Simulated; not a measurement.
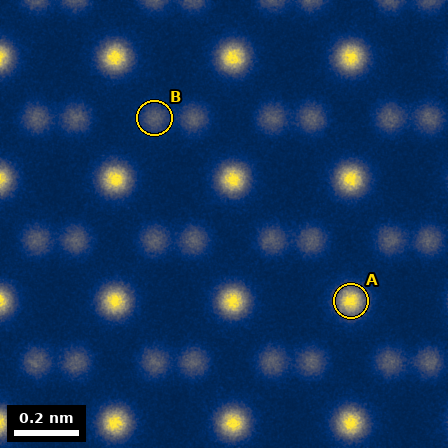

Z-contrast image of LaCu$_{2}$ (P6/mmm, No. 191) along [100]. Simulation: incoherent imaging, intensity Z^1.7 per atom, probe width 0.67 Å, thin sample. The probe carries 25 % of its weight in a tail 2.5 times as wide. Shot noise was added. Structure used: the end point of a relaxation with DFT PBEsol, scalar-relativistic, plane waves, PAW.

```cif
data_structure
_symmetry_space_group_name_H-M 'P6/mmm'
_symmetry_Int_Tables_number 191
_cell_length_a 4.2505
_cell_length_b 4.2505
_cell_length_c 3.8087
_cell_angle_alpha 90.000
_cell_angle_beta 90.000
_cell_angle_gamma 120.000
_cell_volume 59.59
loop_
_atom_site_label
_atom_site_type_symbol
_atom_site_symmetry_multiplicity
_atom_site_Wyckoff_symbol
_atom_site_fract_x
_atom_site_fract_y
_atom_site_fract_z
_atom_site_occupancy
La1 La 1 a 0.00000 0.00000 0.00000 1
Cu1 Cu 2 d 0.33333 0.66667 0.50000 1
```

Question: Name the elements in each circled column.

Answer: A: La (1 La per 4.25 Å along the beam; the brightest kind). B: Cu (1 Cu per 4.25 Å along the beam; about 30 % of the brightest peak). Brightness is counted from the darkest point of the image.

The PBEsol elastic-constant run behind this (3 atoms in its input) took 1.8 min (wall time) on 4 threads (processor not recorded). The program was a development build.
